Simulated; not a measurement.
## Si₅C: a changed input and its effect

System: Si₅C (P-62m, 6 atoms in the cell).
Method of run A: DFT PBE, scalar-relativistic, plane waves, PAW, spin-polarised.

The structure was made by a generator, so it may or may not be a known phase. Text and figures count atoms from 1; the logs count them from 0 in places.

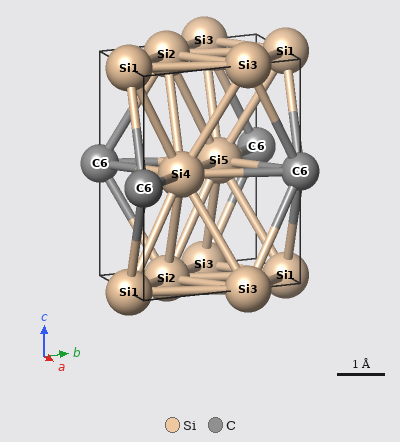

Fig. 1: The input geometry (ball-and-stick view of the cell of the calculation, seen slightly off an axis; atoms are numbered from 1 in the order of the input). An atom can appear more than once, as a periodic image. Near neighbours in the periodic cell (some may lie outside the picture): Si has 2 C at 2.89 Å and 10 Si at 2.64 to 2.89 Å; Si has 3 C at 2.64 Å and 9 Si at 2.64 to 2.89 Å; C has 12 Si at 2.64 to 2.89 Å.

### The input, run A
```yaml
crystal:
  lattice:
    - [4.5735619, 0.0, 0.0]
    - [-2.28678095, 3.96082079, 0.0]
    - [0.0, 0.0, 4.90168288]
  atoms:
    - { symbol: Si, position: [0.66666667, 0.0, 0.0] }
    - { symbol: Si, position: [0.33333333, 0.33333333, 0.0] }
    - { symbol: Si, position: [0.0, 0.66666667, 0.0] }
    - { symbol: Si, position: [0.66666667, 0.33333333, 0.5] }
    - { symbol: Si, position: [0.33333333, 0.66666667, 0.5] }
    - { symbol: C, position: [0.0, 0.0, 0.5], spin: 1.0 }
basis:
  ecutwfc: 420
kpoints:
  mp_grid: { grid: [6, 6, 4] }
hamiltonian:
  xc: pbe
scf:
  occupations: { method: gaussian, width: 0.1 }
  lower_state_search: "off"
output:
  forces: true
  stress: true
  eigenvalues: true
  populations: true
magnetization:
  spin_polarized: true
```

Launched with:
```bash
dft run input.yaml --threads 1 --pin off --max-ram 2560MiB --backend cpu --events-out ev --progress --plain --runs-dir out
```

Hardware: 1 thread of Intel Xeon @ 2.50GHz (Skylake/Cascade Lake), 189 GiB of memory available, shared host.

### Output, shortened to warnings, some set-up lines, iterations and results (run A)
```
WARN: the starting moments were not kept: the SCF closed with an absolute magnetisation of 4.9e-6 μB, where they sum to 1 μB in size (1 site). That is at most 0.1 of that sum. Measured as dr2_m measures the in/out step, that magnetisation stands 1.3e-12 eV from none, at or under the dr2_threshold of 1.0e-7 eV: it is no larger than a step whose dr2_m would equal this threshold. The system may hold …
Basis set: ecut = 420 eV, 1739 PW (Γ), exchange–correlation on 64×64×72 points (8 copies of the dense FFT grid, shifted against one another)
Symmetry: 12 space group operations
k-points: 21 of 144 (time reversal used)
Initial density: superposition of atomic densities (chi_scale 0.1, normalization cell, long waves kept (reshape's long-wave potential 0.05 eV rms))
[...]
SCF iter   1: F=—  HF=-3422.989895 eV  |F-HF|=—  |Δ(HF+E_count)|=         —  Δρ=1.79e-2 (↑1.79e-2 ↓1.30e-2)  dr2=7.47e-1  dr2_m=8.15e-2  M=0.448 μB ∫|m|=0.519 μB  β_m=0.30  …
SCF iter   2: F=—  HF=-3422.951849 eV  |F-HF|=—  |Δ(HF+E_count)|=   3.80e-2  Δρ=1.28e-2 (↑1.28e-2 ↓1.11e-2)  dr2=3.54e-1  dr2_m=5.38e-2  M=0.393 μB ∫|m|=0.463 μB  β_m=0.30  …
SCF iter   3: F=—  HF=-3422.902303 eV  |F-HF|=—  |Δ(HF+E_count)|=   4.95e-2  Δρ=8.02e-3 (↑6.50e-3 ↓8.02e-3)  dr2=3.63e-2  dr2_m=3.55e-2  M=0.350 μB ∫|m|=0.411 μB  β_m=0.30  …
SCF iter   4: F=—  HF=-3422.913058 eV  |F-HF|=—  |Δ(HF+E_count)|=   1.08e-2  Δρ=5.97e-3 (↑5.97e-3 ↓5.66e-3)  dr2=3.24e-3  dr2_m=2.71e-2  M=0.300 μB ∫|m|=0.356 μB  β_m=0.30  …
SCF iter   5: F=—  HF=-3422.926050 eV  |F-HF|=—  |Δ(HF+E_count)|=   1.30e-2  Δρ=5.09e-3 (↑5.09e-3 ↓4.92e-3)  dr2=1.35e-3  dr2_m=2.02e-2  M=0.261 μB ∫|m|=0.313 μB  β_m=0.30  …
[... 8 lines ...]
SCF iter  14: F=—  HF=-3422.965229 eV  |F-HF|=—  |Δ(HF+E_count)|=   8.91e-6  Δρ=3.12e-5 (↑3.12e-5 ↓1.71e-5)  dr2=3.21e-7  dr2_m=4.30e-7  M=0.001 μB ∫|m|=0.002 μB  β_m=0.84  …
SCF iter  15: F=-3422.965230 eV  HF=-3422.965230 eV  |F-HF|=5.17e-8  |Δ(HF+E_count)|=   1.08e-6  Δρ=1.03e-5 (↑1.03e-5 ↓4.60e-6)  dr2=2.47e-8  dr2_m=4.11e-8  M=0.000 μB …
SCF iter  16: F=-3422.965230 eV  HF=-3422.965230 eV  |F-HF|=7.84e-10  |Δ(HF+E_count)|=   1.14e-7  Δρ=6.42e-7 (↑6.28e-7 ↓6.42e-7)  dr2=6.64e-11  dr2_m=2.95e-10  M=-0.000 μB …
SCF iter  17: F=-3422.965230 eV  HF=-3422.965230 eV  |F-HF|=7.28e-12  |Δ(HF+E_count)|=   1.10e-9  Δρ=6.83e-8 (↑6.83e-8 ↓6.54e-8)  dr2=1.46e-12  dr2_m=3.34e-12  M=-0.000 μB …
SCF 1 converged in 17 iterations: F = -3422.965230 eV  dr2 = 1.46e-12
SCF converged after 17 iterations
Magnetization: -0.0000 μB (12.0000 up, 12.0000 down)
Absolute magnetization: 0.0000 μB (∫|ρ↑−ρ↓|, with the PAW one-centre terms)
Spin contamination: 0.0000 ħ² per cell (⟨S²⟩ above its minimum at these occupations)
Per-site moments (μB) at R_I (Å): [(-4.5544137156618187e-7, 1.0892257065200786), (-4.5544137155083416e-7, 1.0892257065200788), (-4.554413715245119e-7, 1.0892257065200786), (-3.1741486421101904e-7, 1.0892257174123359), (-3.1741486416445324e-7, 1.0892257174123356), (-8.245872392005953e-7, …
Free energy (F): -3422.965230 eV
Harris-Foulkes:  -3422.965230 eV  (|F-HF|=7.28e-12)
Internal energy: -3422.946164 eV  (E = F + TS)
E sigma→0 (E₀):  -3422.955697 eV
Entropy (-TS):   -0.019067 eV (-3.178 meV/atom)
Fermi energy:    9.047613 eV
--- Per-component energies (eV) ---
  E_band       = 86.451207
  E_kinetic    = 271.875845
  E_local      = -81.521321  (includes V_loc(G=0)·N_el)
  E_nonlocal   = 153.798554
  E_hartree    = 22.464756
  E_xc         = -321.284827
  E_vxc        = -289.546559  (∫ρ·V_xc dr)
  E_paw        = -2657.311960  (= ΣΔE_a)
  E_vpaw       = -13.084855  (= ΣTr[D̂ρ^β])
  E_aug_tail   = 0.000036  (compensation charges beyond the density's cutoff)
  E_ewald      = -810.967247
  E_smearing   = -0.019067  (= −TS)
  E_closure    = 0.000000  (closes the sum)
  Σ components = -3422.965230   (vs F -3422.965230, Δ=0.00e0)
--- Forces (eV/Å), atoms counted from 1 ---
  atom   1  Si     0.10066124     0.00000000     0.00000000
  atom   2  Si    -0.05033062    -0.08717519     0.00000000
  atom   3  Si    -0.05033062     0.08717519     0.00000000
  atom   4  Si    -0.00000000     0.00000000     0.00000000
  atom   5  Si     0.00000000    -0.00000000     0.00000000
  atom   6  C     -0.00000000     0.00000000     0.00000000
  max |Σ_I F_I| component: 1.41e-16 eV/Å
--- Stress (GPa, compression-positive) ---
       -9.595977      -0.000000       0.000000
        0.000000      -9.595977       0.000000
        0.000000       0.000000     -10.076370
  P = ⅓ Tr σ = -9.7561 GPa (-97.561 kbar)
--- Löwdin populations: 6 sites ---
  site symbol       q [e]    m [muB]
     0     Si      3.8114    -0.0000
     1     Si      3.8114    -0.0000
     2     Si      3.8114    -0.0000
     3     Si      3.7837    -0.0000
     4     Si      3.7837    -0.0000
     5      C      4.5391    -0.0000
  spilling = 0.019143 (of n_electrons = 24.000000)
```

The input of run B differs as follows (lines with − go, lines with + come):
```diff
-    - [4.5735619, 0.0, 0.0]
-    - [-2.28678095, 3.96082079, 0.0]
-    - [0.0, 0.0, 4.90168288]
+    - [4.5279140894, 0.0, 0.0]
+    - [-2.2639570447, 3.9212886276, 0.0]
+    - [0.0, 0.0, 4.3342855996]
-    - { symbol: Si, position: [0.66666667, 0.0, 0.0] }
-    - { symbol: Si, position: [0.33333333, 0.33333333, 0.0] }
-    - { symbol: Si, position: [0.0, 0.66666667, 0.0] }
-    - { symbol: Si, position: [0.66666667, 0.33333333, 0.5] }
-    - { symbol: Si, position: [0.33333333, 0.66666667, 0.5] }
+    - { symbol: Si, position: [0.6768437647, 0.0, 0.0] }
+    - { symbol: Si, position: [0.3231562353, 0.3231562353, 0.0] }
+    - { symbol: Si, position: [0.0, 0.6768437647, 0.0] }
+    - { symbol: Si, position: [0.6666666667, 0.3333333333, 0.5] }
+    - { symbol: Si, position: [0.3333333333, 0.6666666667, 0.5] }
```

Predict how the results change.

With the same functional and potentials, run B lies 87.2 meV per atom lower. The pressure goes from −9.76 to −0.05 GPa. The largest force goes from 0.101 to 0.001 eV/Å. The volume per atom goes from 14.80 to 12.83 Å³. The SCF takes 15 iterations against 17. The plane waves at Γ go from 1739 to 1509.

### Output, shortened to warnings, some set-up lines, iterations and results (run B)
```
WARN: the starting moments were not kept: the SCF closed with an absolute magnetisation of 7.8e-6 μB, where they sum to 1 μB in size (1 site). That is at most 0.1 of that sum. Measured as dr2_m measures the in/out step, that magnetisation stands 8.1e-12 eV from none, at or under the dr2_threshold of 1.0e-7 eV: it is no larger than a step whose dr2_m would equal this threshold. The system may hold …
Basis set: ecut = 420 eV, 1509 PW (Γ), exchange–correlation on 64×64×60 points (8 copies of the dense FFT grid, shifted against one another)
Symmetry: 12 space group operations
k-points: 21 of 144 (time reversal used)
Initial density: superposition of atomic densities (chi_scale 0.1, normalization cell, long waves kept (reshape's long-wave potential 0.02 eV rms))
[...]
SCF iter   1: F=—  HF=-3423.460217 eV  |F-HF|=—  |Δ(HF+E_count)|=         —  Δρ=2.03e-2 (↑2.03e-2 ↓1.48e-2)  dr2=5.85e-1  dr2_m=1.04e-1  M=0.340 μB ∫|m|=0.442 μB  β_m=0.30  …
SCF iter   2: F=—  HF=-3423.449191 eV  |F-HF|=—  |Δ(HF+E_count)|=   1.10e-2  Δρ=1.49e-2 (↑1.49e-2 ↓1.29e-2)  dr2=2.90e-1  dr2_m=7.13e-2  M=0.257 μB ∫|m|=0.385 μB  β_m=0.30  …
SCF iter   3: F=—  HF=-3423.417868 eV  |F-HF|=—  |Δ(HF+E_count)|=   3.13e-2  Δρ=1.01e-2 (↑7.89e-3 ↓1.01e-2)  dr2=3.60e-2  dr2_m=4.95e-2  M=0.185 μB ∫|m|=0.335 μB  β_m=0.30  …
SCF iter   4: F=—  HF=-3423.433574 eV  |F-HF|=—  |Δ(HF+E_count)|=   1.57e-2  Δρ=7.18e-3 (↑7.18e-3 ↓7.14e-3)  dr2=9.43e-4  dr2_m=3.60e-2  M=0.139 μB ∫|m|=0.282 μB  β_m=0.30  …
SCF iter   5: F=—  HF=-3423.450592 eV  |F-HF|=—  |Δ(HF+E_count)|=   1.70e-2  Δρ=6.01e-3 (↑6.01e-3 ↓5.99e-3)  dr2=4.89e-4  dr2_m=2.53e-2  M=0.108 μB ∫|m|=0.240 μB  β_m=0.30  …
[... 6 lines ...]
SCF iter  12: F=—  HF=-3423.488283 eV  |F-HF|=—  |Δ(HF+E_count)|=   2.98e-6  Δρ=2.65e-5 (↑1.55e-5 ↓2.65e-5)  dr2=1.97e-6  dr2_m=6.81e-8  M=0.000 μB ∫|m|=0.001 μB  β_m=0.73  …
SCF iter  13: F=-3423.488283 eV  HF=-3423.488283 eV  |F-HF|=4.44e-8  |Δ(HF+E_count)|=   2.16e-7  Δρ=6.13e-6 (↑6.04e-6 ↓6.13e-6)  dr2=3.29e-9  dr2_m=2.57e-8  M=0.000 μB …
SCF iter  14: F=-3423.488283 eV  HF=-3423.488283 eV  |F-HF|=2.74e-9  |Δ(HF+E_count)|=   6.72e-8  Δρ=1.58e-6 (↑1.58e-6 ↓1.58e-6)  dr2=4.12e-10  dr2_m=1.72e-9  M=0.000 μB …
SCF iter  15: F=-3423.488283 eV  HF=-3423.488283 eV  |F-HF|=3.68e-11  |Δ(HF+E_count)|=   4.41e-9  Δρ=1.93e-7 (↑1.93e-7 ↓1.62e-7)  dr2=3.18e-12  dr2_m=2.15e-11  M=0.000 μB …
SCF 1 converged in 15 iterations: F = -3423.488283 eV  dr2 = 3.18e-12
SCF converged after 15 iterations
Magnetization: 0.0000 μB (12.0000 up, 12.0000 down)
Absolute magnetization: 0.0000 μB (∫|ρ↑−ρ↓|, with the PAW one-centre terms)
Spin contamination: 0.0000 ħ² per cell (⟨S²⟩ above its minimum at these occupations)
Per-site moments (μB) at R_I (Å): [(5.723374934152556e-7, 1.0454308180929526), (5.723374933959997e-7, 1.0454308180929526), (5.723374933891002e-7, 1.0454308180929526), (9.982541153221142e-8, 1.078354372586409), (9.982541153949724e-8, 1.078354372586409), (-2.4352850419320387e-6, 1.078354372586409)]
Free energy (F): -3423.488283 eV
Harris-Foulkes:  -3423.488283 eV  (|F-HF|=3.68e-11)
Internal energy: -3423.480554 eV  (E = F + TS)
E sigma→0 (E₀):  -3423.484418 eV
Entropy (-TS):   -0.007729 eV (-1.288 meV/atom)
Fermi energy:    11.058613 eV
--- Per-component energies (eV) ---
  E_band       = 122.118967
  E_kinetic    = 287.642490
  E_local      = -46.126809  (includes V_loc(G=0)·N_el)
  E_nonlocal   = 154.212771
  E_hartree    = 19.308449
  E_xc         = -327.580822
  E_vxc        = -298.036306  (∫ρ·V_xc dr)
  E_paw        = -2658.458935  (= ΣΔE_a)
  E_vpaw       = -14.190107  (= ΣTr[D̂ρ^β])
  E_aug_tail   = 0.000038  (compensation charges beyond the density's cutoff)
  E_ewald      = -852.477735
  E_smearing   = -0.007729  (= −TS)
  E_closure    = -0.000000  (closes the sum)
  Σ components = -3423.488283   (vs F -3423.488283, Δ=0.00e0)
--- Forces (eV/Å), atoms counted from 1 ---
  atom   1  Si    -0.00114746    -0.00000000     0.00000000
  atom   2  Si     0.00057373     0.00099373     0.00000000
  atom   3  Si     0.00057373    -0.00099373     0.00000000
  atom   4  Si    -0.00000000     0.00000000     0.00000000
  atom   5  Si    -0.00000000    -0.00000000     0.00000000
  atom   6  C      0.00000000     0.00000000     0.00000000
  max |Σ_I F_I| component: 1.99e-16 eV/Å
--- Stress (GPa, compression-positive) ---
       -0.061921      -0.000000       0.000000
        0.000000      -0.061921       0.000000
        0.000000       0.000000      -0.025491
  P = ⅓ Tr σ = -0.0498 GPa (-0.498 kbar)
--- Löwdin populations: 6 sites ---
  site symbol       q [e]    m [muB]
     0     Si      3.7664     0.0000
     1     Si      3.7664     0.0000
     2     Si      3.7664     0.0000
     3     Si      3.7860     0.0000
     4     Si      3.7860     0.0000
     5      C      4.5916    -0.0000
  spilling = 0.022390 (of n_electrons = 24.000000)
```

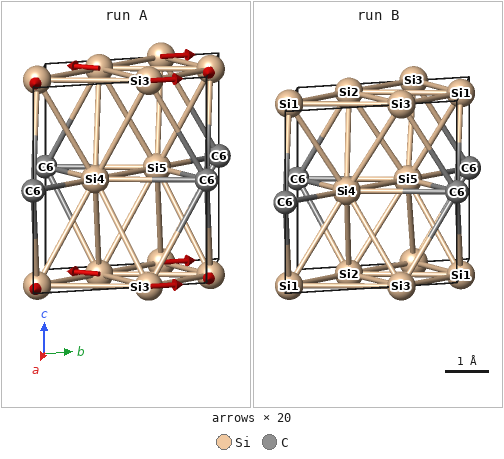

Fig. 2: The two input geometries at one scale (ball-and-stick view of the cell of the calculation, seen at an oblique angle). The red arrows on the first give the shifts of the atoms relative to the cell, magnified 20 times. The largest moves relative to the cell, 0.046 Å, are those of Si1, Si2 and Si3. C stays in place. The drawn cell changes as follows: a = b 4.574 → 4.528 Å (−1.0 %), c 4.902 → 4.334 Å (−11.6 %); the volume changes by −13.3 %. Among the contacts that change: Si1–C6 2.886 → 2.615 Å, Si1–Si4 2.886 → 2.654 Å, Si1–Si2 2.641 → 2.534 Å, Si4–C6 2.641 → 2.614 Å.

### The two runs side by side

```tsv
quantity	run A	run B
outcome	converged	converged
free energy per atom (eV)	−570.4942	−570.5814
energy per atom, smearing taken to zero (eV)	−570.4926	−570.5807
gap on the mesh (eV)	0.00	0.00
net moment of the cell (μB)	0.00	0.00
absolute moment of the cell (μB)	0.00	0.00
pressure (GPa)	−9.76	−0.05
volume per atom (Å³)	14.80	12.83
largest force (eV/Å)	0.101	0.001
SCF iterations	17	15
irreducible k-points	21	21
plane waves at Γ	1739	1509
wall time (shared host)	25 s	20 s
```

For both runs: Warnings: starting moments were lost or changed. For run A: The cell is under a tension of 9.8 GPa at this level, so it is not at its volume of zero pressure.
